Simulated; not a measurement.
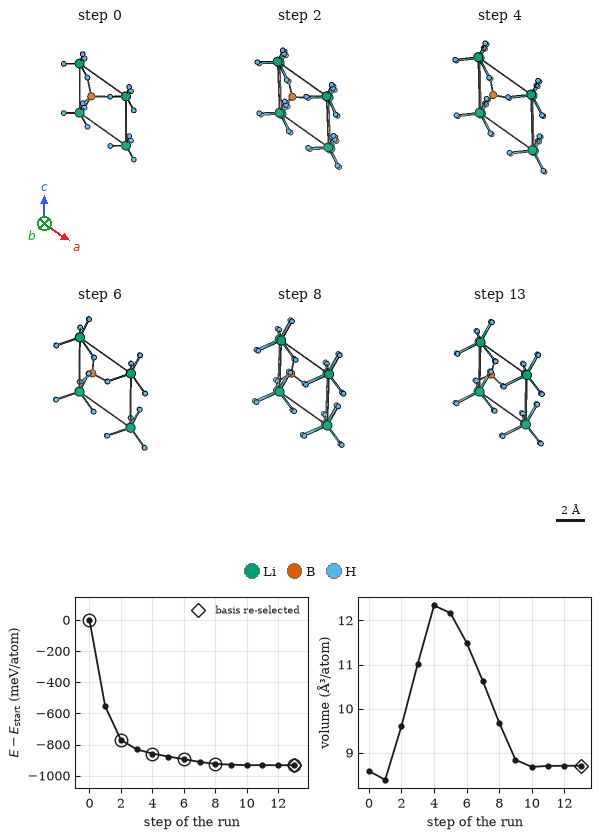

Frames of a relaxation of a crystal of LiBH4 (a generated structure, set up in I-4) (coarse preliminary run), marked on the history of the run. Style: ball-and-stick. Shown: the cell of the calculation, along the b axis.

Theory: DFT PBE, scalar-relativistic, plane waves, PAW. (plane-wave cutoff 420 eV; k-point mesh 6 × 6 × 6; occupations gaussian; smearing width 0.1 eV; no spin polarisation; cell and atoms relaxed; force threshold 0.04 eV/Å; at most 70 steps)

Describe the path.

Answer. The largest moves relative to the cell, 0.97 Å, are those of H atoms. Li and B stay in place. The drawn cell changes as follows: a = b = c 4.177 → 4.167 Å (−0.2 %), α 120.0° → 118.5°, β 120.0° → 118.5°, γ 90.0° → 92.6°; the volume changes by +1.4 %. Some distances before and after: H–Li 1.185 → 1.905 Å, B–H 1.409 → 1.224 Å. Among the angles between lasting bonds that change: Li–H–B 160.7° → 108.5°, H–Li–H 93.4° → 133.9°, H–Li–H 118.1° → 98.8°. The space group stays I-4 (No. 82). After 12 accepted moves (13 points after the start) the energy has fallen by 933 meV per atom. The largest force component goes from 6 to 0.0032 eV/Å. Pressure: 7.66 GPa at the start and 0.01 GPa at the end. The SCF was repeated once at an unchanged geometry on a basis and grid sized afresh for the cell, which shifted the energy by 0.2 meV per atom at most. Energy changes below include the shifts from bases selected anew. From step 0 to 2: H atoms move most (0.29 Å), volume +11.8 %, energy −770 meV per atom. From step 2 to 4: H atoms move most (0.15 Å), volume +28.5 %, energy −87.9 meV per atom. From step 4 to 6: H atoms move most (0.40 Å), volume −6.8 %, energy −35.9 meV per atom. From step 6 to 8: H atoms move most (0.19 Å), volume −15.8 %, energy −30.7 meV per atom. From step 8 to 13: H atoms move most (0.14 Å), volume −10.1 %, energy −8.4 meV per atom.

| step | E − E(0), meV/atom | largest force component, eV/Å | pressure, GPa | volume, Å³/atom | note |
| --- | --- | --- | --- | --- | --- |
| 0 | 0.00 | 6.0471 | 7.66 | 8.586 |  |
| 1 | -555.20 | 2.7421 | 11.05 | 8.389 |  |
| 2 | -769.85 | 0.2167 | 9.88 | 9.602 |  |
| 3 | -830.84 | 0.2992 | 3.30 | 11.017 |  |
| 4 | -857.77 | 0.1245 | 0.22 | 12.339 |  |
| 5 | -876.76 | 0.1905 | -1.07 | 12.169 |  |
| 6 | -893.65 | 0.4829 | -3.39 | 11.495 |  |
| 7 | -911.64 | 0.2504 | -2.16 | 10.622 |  |
| 8 | -924.39 | 0.1018 | -0.72 | 9.681 |  |
| 9 | -928.99 | 0.2444 | -1.52 | 8.841 |  |
| 10 | -932.32 | 0.0403 | -0.02 | 8.680 |  |
| 11 | -932.43 | 0.0289 | -0.03 | 8.702 |  |
| 12 | -932.53 | 0.0032 | 0.03 | 8.706 |  |
| 13 | -932.76 | 0.0032 | 0.01 | 8.706 | same geometry, new basis |

Run time: the PBE cell relaxation behind this (6 atoms in its input) took 37 s of wall time on one thread of Arm Neoverse V1, with a peak memory of 0.32 GiB. Command: `dft run input.yaml --threads 1 --pin off --max-ram 2560MiB --backend cpu --events-out ev --progress --plain --runs-dir out`. The host was shared, so the time is rough. The program was a development build.
